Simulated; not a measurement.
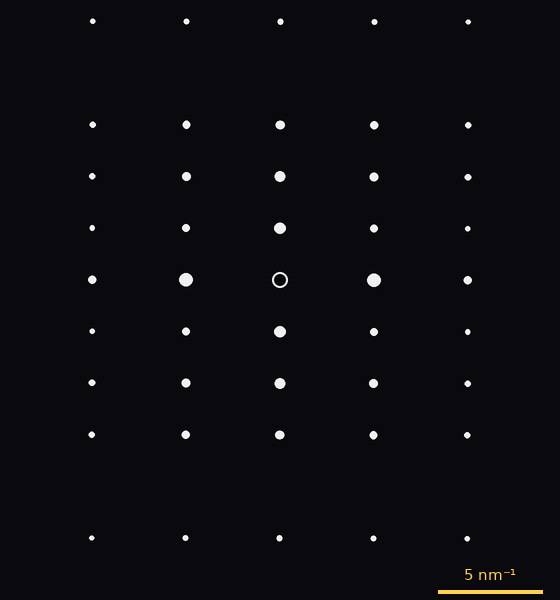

Kinematic zone-axis pattern, calculated for 80 keV electrons with B = 1 Å².

Q: Read the repeat vectors of the pattern off the scale bar.

A: The spots form a rectangular net whose two shortest vectors correspond to d = 4.01 Å and 2.21 Å, 90.0° apart.

Q: What is the point symmetry of the pattern, intensities included?

A: 2mm. A zero-layer kinematic pattern is always centrosymmetric (Friedel's law).

Q: Which crystal and zone produced it?

A: This cannot be fixed from one zone alone; the pattern is [001] of Al, space group Cmce (No. 64), a = 4.418 Å, b = 8.030 Å, c = 4.581 Å. The net vectors are 0 2 0 and 2 0 0. Structure: the geometry relaxed with the program, DFT r2SCAN, scalar-relativistic, plane waves, PAW; the starting structure was generated, so it need not be a known form of this composition.

Time and hardware: the r2SCAN cell relaxation behind this (4 atoms in its input) took 95 s (wall time) on one thread (processor not recorded). The program was a development build.
